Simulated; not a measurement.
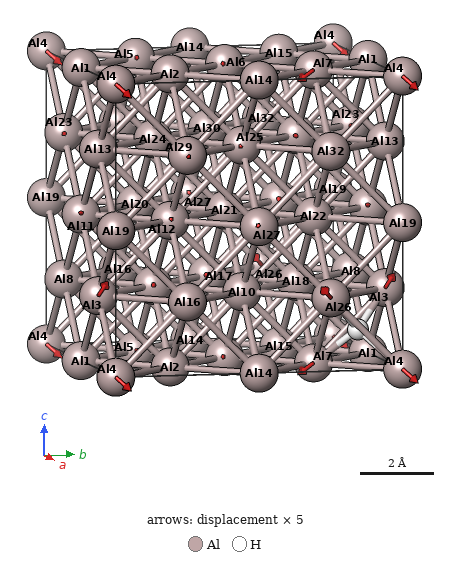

This is a relaxation of a defect cell of composition Al₃₂H. The starting structure is drawn; red arrows show the displacements, magnified 5 times.

Style: ball-and-stick. Shown: the cell of the calculation, slightly off an axis.

It is an interstitial H in fcc Al. The run was meant to prepare an end point of a later path (interstitial hop) calculation, from a guessed geometry; whether the relaxed structure still is that end point isn't judged here.

The calculation used an electronic-structure code, DFT PBEsol, scalar-relativistic, plane waves, PAW.

Input
```yaml
crystal:
  lattice:
    - [8.1, 0.0, 0.0]
    - [0.0, 8.1, 0.0]
    - [0.0, 0.0, 8.1]
  atoms:
    - { symbol: Al, position: [0.5, 0.0, 0.0] }
    - { symbol: Al, position: [0.75, 0.25, 0.0] }
    - { symbol: Al, position: [0.75, 0.0, 0.25] }
    - { symbol: Al, position: [0.0, 0.0, 0.0] }
    - { symbol: Al, position: [0.25, 0.25, 0.0] }
    - { symbol: Al, position: [0.5, 0.5, 0.0] }
    - { symbol: Al, position: [0.75, 0.75, 0.0] }
    - { symbol: Al, position: [0.25, 0.0, 0.25] }
    - { symbol: Al, position: [0.5, 0.25, 0.25] }
    - { symbol: Al, position: [0.75, 0.5, 0.25] }
    - { symbol: Al, position: [0.5, 0.0, 0.5] }
    - { symbol: Al, position: [0.75, 0.25, 0.5] }
    - { symbol: Al, position: [0.75, 0.0, 0.75] }
    - { symbol: Al, position: [0.0, 0.5, 0.0] }
    - { symbol: Al, position: [0.25, 0.75, 0.0] }
    - { symbol: Al, position: [0.0, 0.25, 0.25] }
    - { symbol: Al, position: [0.25, 0.5, 0.25] }
    - { symbol: Al, position: [0.5, 0.75, 0.25] }
    - { symbol: Al, position: [0.0, 0.0, 0.5] }
    - { symbol: Al, position: [0.25, 0.25, 0.5] }
    - { symbol: Al, position: [0.5, 0.5, 0.5] }
    - { symbol: Al, position: [0.75, 0.75, 0.5] }
    - { symbol: Al, position: [0.25, 0.0, 0.75] }
    - { symbol: Al, position: [0.5, 0.25, 0.75] }
    - { symbol: Al, position: [0.75, 0.5, 0.75] }
    - { symbol: Al, position: [0.0, 0.75, 0.25] }
    - { symbol: Al, position: [0.0, 0.5, 0.5] }
    - { symbol: Al, position: [0.25, 0.75, 0.5] }
    - { symbol: Al, position: [0.0, 0.25, 0.75] }
    - { symbol: Al, position: [0.25, 0.5, 0.75] }
    - { symbol: Al, position: [0.5, 0.75, 0.75] }
    - { symbol: Al, position: [0.0, 0.75, 0.75] }
    - { symbol: H, position: [0.8733917, 0.8751003, 0.1245141] }
basis:
  ecutwfc: 420.0
kpoints:
  mp_grid: { grid: [3, 3, 3] }
hamiltonian:
  xc: pbesol
scf:
  occupations: { method: gaussian, width: 0.1 }
  lower_state_search: "off"
relax:
  f_tol: 0.03
  max_steps: 60
  adjacent_minimum: "off"
```

Run as
```bash
dft run input.yaml --threads 4 --pin off --max-ram 10240MiB --backend cpu --events-out ev --progress --plain --runs-dir out
```

> Which element moves most?

Aluminium: up to 0.13 Å, against 0.01 Å for hydrogen.

> What did the optimiser do to the structure, and how much energy did it gain?

Over 2 accepted moves (3 points after the start) the energy falls by 0.307 eV per cell of the calculation. The largest force component goes from 0.76 to 0.017 eV/Å. 1 step only repeated the SCF at the same geometry. The largest moves, 0.13 Å, are those of Al3, Al4, Al7 and Al26. Al7 goes along [−1 −1 −1]. By element the largest moves are Al 0.13 Å, H 0.01 Å. The cell stays as it was. Some distances before and after: Al3–Al7 2.864 → 3.075 Å, Al3–Al26 2.864 → 3.074 Å, Al7–H33 1.744 → 1.878 Å, Al3–H33 1.748 → 1.880 Å.

Limits of the set-up: the periodic images lie only 8.1 Å apart, so the values are limited by the cell's size.

Time and hardware: the PBEsol relaxation behind this (33 atoms in its input) took 18 s (wall time) on 4 threads of Intel Xeon 6975P-C (Granite Rapids), with a peak memory of 1.4 GiB. The host was shared, and the program was a development build.
